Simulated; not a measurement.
# AlCu$_{5}$: geometry relaxation (part 2 of 2)

AlCu$_{5}$ (Pmmm, 6 atoms in the cell); DFT PBE, scalar-relativistic, plane waves, PAW, no spin polarisation; cutoff 420 eV, 14×10×6 k-mesh, Gaussian smearing of 0.1 eV. The structure was made by a generator, so it may or may not be a known phase.

Geometry of the input (Å; fractional positions):
```
2.7536  0.0000  0.0000
0.0000  3.6642  0.0000
0.0000  0.0000  8.1105
Al 0.5000  0.5000  0.0000
Cu 0.0000  0.0000  0.8294
Cu 0.0000  0.0000  0.1706
Cu 0.5000  0.5000  0.3364
Cu 0.0000  0.0000  0.5000
Cu 0.5000  0.5000  0.6636
```

Output, continued
```
--- Stress (GPa, compression-positive) ---
      -10.052680       0.000000       0.000000
        0.000000     -10.042727       0.000000
        0.000000       0.000000     -10.127653
  P = ⅓ Tr σ = -10.0744 GPa (-100.744 kbar)
--- Band table (eV; the first three rows and the last of 192) ---
  k-point 0: bands = ["-99.4099", "-99.4092", "-98.9747", "-98.9732", "-98.8630", "-56.8075", "-56.8066", "-56.7610", "-56.7602", "-56.7594", "-56.7505", "-56.3915", "-56.3741", "-56.3403", "-56.3335", "-56.3141", "-56.3115", "-56.2398", "-56.2383", "-56.2134", "3.8051", "6.4420", "6.5808", "9.1922", "9.5164", "9.5315", "9.6469", "9.9044", "9.9444", "10.1713", "10.3053", "10.4552", "10.5079", "10.5817", "10.6384", "10.6896", "10.7047", "10.8737", "10.9667", "11.0339", "11.1184", "11.1929", "11.4388", "11.4686", "11.4790", "11.4878", "11.6206", "11.8758", "14.3182", "14.8272", "15.1093", "17.5353", "17.8875", "18.1666", "20.8608", "20.9962", "22.4479", "23.9228", "24.1641"]
  k-point 1: bands = ["-99.4099", "-99.4092", "-98.9747", "-98.9732", "-98.8630", "-56.8075", "-56.8066", "-56.7610", "-56.7602", "-56.7594", "-56.7504", "-56.3915", "-56.3741", "-56.3403", "-56.3335", "-56.3141", "-56.3115", "-56.2398", "-56.2383", "-56.2134", "3.8428", "5.9035", "7.2179", "9.2158", "9.4519", "9.5345", "9.6106", "9.8916", "9.9218", "10.1737", "10.2941", "10.5127", "10.5135", "10.5815", "10.6306", "10.6832", "10.7070", "10.8765", "10.9402", "11.0386", "11.1287", "11.1928", "11.4032", "11.4251", "11.4767", "11.5682", "11.6136", "11.8763", "13.7706", "14.4449", "16.3705", "17.1369", "17.5358", "19.0146", "20.6044", "21.3997", "22.4941", "22.8528", "23.8293"]
  k-point 2: bands = ["-99.4099", "-99.4092", "-98.9747", "-98.9732", "-98.8630", "-56.8075", "-56.8066", "-56.7611", "-56.7602", "-56.7593", "-56.7503", "-56.3915", "-56.3741", "-56.3403", "-56.3335", "-56.3141", "-56.3115", "-56.2398", "-56.2383", "-56.2134", "3.9313", "5.4652", "7.9468", "9.1971", "9.2783", "9.5362", "9.5799", "9.8264", "9.8689", "10.1917", "10.2830", "10.5245", "10.5805", "10.6132", "10.6352", "10.6715", "10.7173", "10.8813", "10.8884", "11.0479", "11.1500", "11.1924", "11.2851", "11.3882", "11.4721", "11.5988", "11.7619", "11.8773", "12.8736", "14.7637", "16.4037", "17.5204", "17.9176", "20.0583", "20.4068", "21.3005", "22.0270", "22.5594", "22.6007"]
  k-point 191: bands = ["-99.4084", "-99.4077", "-98.9731", "-98.9718", "-98.8617", "-56.8059", "-56.8050", "-56.7830", "-56.7821", "-56.7592", "-56.7483", "-56.3897", "-56.3718", "-56.3395", "-56.3376", "-56.3337", "-56.3321", "-56.2394", "-56.2371", "-56.2331", "8.5986", "8.9274", "9.2014", "9.3371", "9.3828", "9.5171", "9.9584", "9.9663", "10.1145", "10.2709", "10.3751", "10.4324", "10.4495", "10.4577", "10.5858", "10.6323", "10.6554", "10.8172", "11.0228", "11.1063", "11.1860", "11.5177", "11.6843", "11.7207", "11.8369", "12.7444", "13.1668", "13.2578", "13.3275", "13.9029", "14.1882", "16.0492", "16.3999", "17.6502", "17.8907", "18.0339", "18.2344", "18.5514", "19.1881"]
--- Relaxed structure (2 steps of the walk, 2 accepted, 1 SCFs on fresh bases) ---
  F+E_penalty+E_count = -33663.65954751 eV   max|allowed force component| = 7.536e-3 eV/Å   (the final SCF, on the basis selected at the relaxed cell)
  cell:  # Å, volume = 81.8339 Å³
    - [2.754007075706634, -4.886117111794995e-34, -4.886117111794995e-34]
    - [-6.501785758173289e-34, 3.6650174941171016, -2.6770898634457578e-20]
    - [-1.4391461625054174e-33, -5.925639119709409e-20, 8.107600762837926]
  atoms:
    - { symbol: Al, position: [0.5, 0.5, -4.455947909417412e-21] }
    - { symbol: Cu, position: [0.0, -1.80692238289518e-20, 0.8292291201556091] }
    - { symbol: Cu, position: [0.0, 1.80692238289518e-20, 0.17077087984439104] }
    - { symbol: Cu, position: [0.5, 0.5, 0.33649120109920566] }
    - { symbol: Cu, position: [-4.276423536147513e-50, 0.0, 0.5] }
    - { symbol: Cu, position: [0.5, 0.5, 0.6635087989007946] }
```

Trajectory as extended XYZ (Å, eV, eV/Å), 3 frames, from step=1 to step=3
```
6
Lattice="2.7536 0.0000 0.0000 0.0000 3.6642 0.0000 0.0000 0.0000 8.1105" Properties=species:S:1:pos:R:3:forces:R:3 step=1 energy=-33663.65949 pressure_GPa=-10.08
Al    1.3768    1.8321    0.0000    0.0000   0.0000   0.0000
Cu    0.0000    0.0000    6.7267    0.0000   0.0000  -0.0127
Cu    0.0000    0.0000    1.3838    0.0000   0.0000   0.0127
Cu    1.3768    1.8321    2.7282    0.0000   0.0000   0.0098
Cu    0.0000    0.0000    4.0553    0.0000   0.0000   0.0000
Cu    1.3768    1.8321    5.3823    0.0000   0.0000  -0.0098
6
Lattice="2.7540 0.0000 0.0000 0.0000 3.6650 0.0000 0.0000 0.0000 8.1076" Properties=species:S:1:pos:R:3:forces:R:3 step=2 energy=-33663.65955 pressure_GPa=-10.07
Al    1.3770    1.8325    0.0000    0.0000   0.0000   0.0000
Cu    0.0000    0.0000    6.7231    0.0000   0.0000  -0.0075
Cu    0.0000    0.0000    1.3845    0.0000   0.0000   0.0075
Cu    1.3770    1.8325    2.7281    0.0000   0.0000   0.0058
Cu    0.0000    0.0000    4.0538    0.0000   0.0000   0.0000
Cu    1.3770    1.8325    5.3795    0.0000   0.0000  -0.0058
6
Lattice="2.7540 0.0000 0.0000 0.0000 3.6650 0.0000 0.0000 0.0000 8.1076" Properties=species:S:1:pos:R:3:forces:R:3 step=3 energy=-33663.65955 pressure_GPa=-10.07
Al    1.3770    1.8325    0.0000    0.0000   0.0000   0.0000
Cu    0.0000    0.0000    6.7231    0.0000   0.0000  -0.0075
Cu    0.0000    0.0000    1.3845    0.0000   0.0000   0.0075
Cu    1.3770    1.8325    2.7281    0.0000   0.0000   0.0058
Cu    0.0000    0.0000    4.0538    0.0000   0.0000   0.0000
Cu    1.3770    1.8325    5.3795    0.0000   0.0000  -0.0058
```

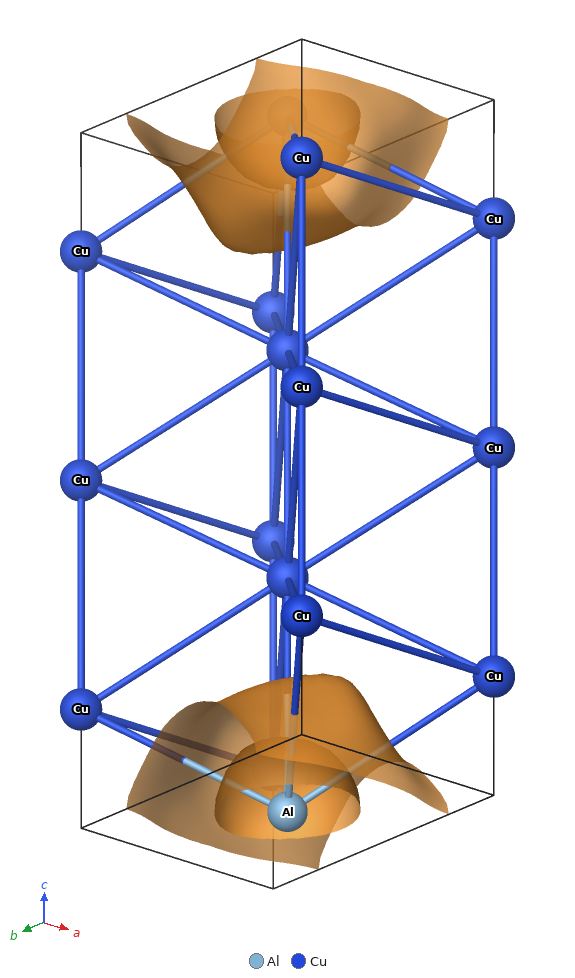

**Figure 1.** Isosurface of the electron localisation function at 0.4 (orange), seen at an oblique angle. Only the valence region is drawn (cores and ρ < 0.01 e/Å³ removed). Sticks mark near contacts. The outline is the cell set on symmetry axes. Values along some short contacts: Cu–Cu (2.65 Å): the ELF is about 0.20 at the midpoint; no localised pair between them. Al–Cu (2.68 Å): the ELF is about 0.40 at the midpoint (metallic bonding. The plotted fields are those of the smooth pseudo-waves, so they aren't physical inside the PAW spheres.

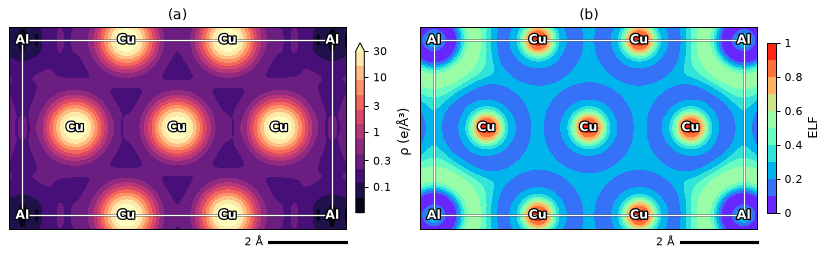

**Figure 2.** (a) valence pseudo-density; (b) electron localisation function on the (110) plane of the conventional cell. Cu–Cu (2.65 Å): ρ at the midpoint is about 0.23 e/Å³; the ELF is about 0.20 at the midpoint (no localised pair between them). Al–Cu (2.73 Å): ρ at the midpoint is about 0.25 e/Å³, with its minimum of 0.18 e/Å³ about 1.2 Å from Al; the ELF is about 0.40 at the midpoint (nearly free electrons, as in a simple metal). Away from the nuclei the density in this plane falls to 0.18 e/Å³ at its lowest. The strong features right at Cu lie inside the PAW spheres (semicore, d or f shells) and say nothing about bonding.

Summary

```json
{"quantity": "outcome", "value": "converged"}
{"quantity": "space group (tolerance 0.01 Å)", "value": "Pmmm (47)"}
{"quantity": "electrons treated", "value": "98"}
{"quantity": "free energy", "value": "−33663.6595 eV"}
{"quantity": "Fermi energy", "value": "13.451 eV"}
{"quantity": "gap on the k-point mesh", "value": "none (metallic)"}
{"quantity": "pressure", "value": "−10.07 GPa"}
{"quantity": "final volume", "value": "81.83 Å³"}
{"quantity": "largest force (length of the vector) at the end", "value": "0.008 eV/Å"}
{"quantity": "final cell", "value": "a = 2.754 Å, b = 3.665 Å, c = 8.108 Å, α = 90.00°, β = 90.00°, γ = 90.00°"}
{"quantity": "wall time", "value": "21 s (CPU time 81 s)"}
{"quantity": "peak memory", "value": "0.94 GiB"}
```

Notes

The cell is under a tension of 10.1 GPa at this level, so it is not at its volume of zero pressure.

Hardware used: 4 threads of Intel Xeon 6975P-C (Granite Rapids). The host was shared, and the program was a development build.
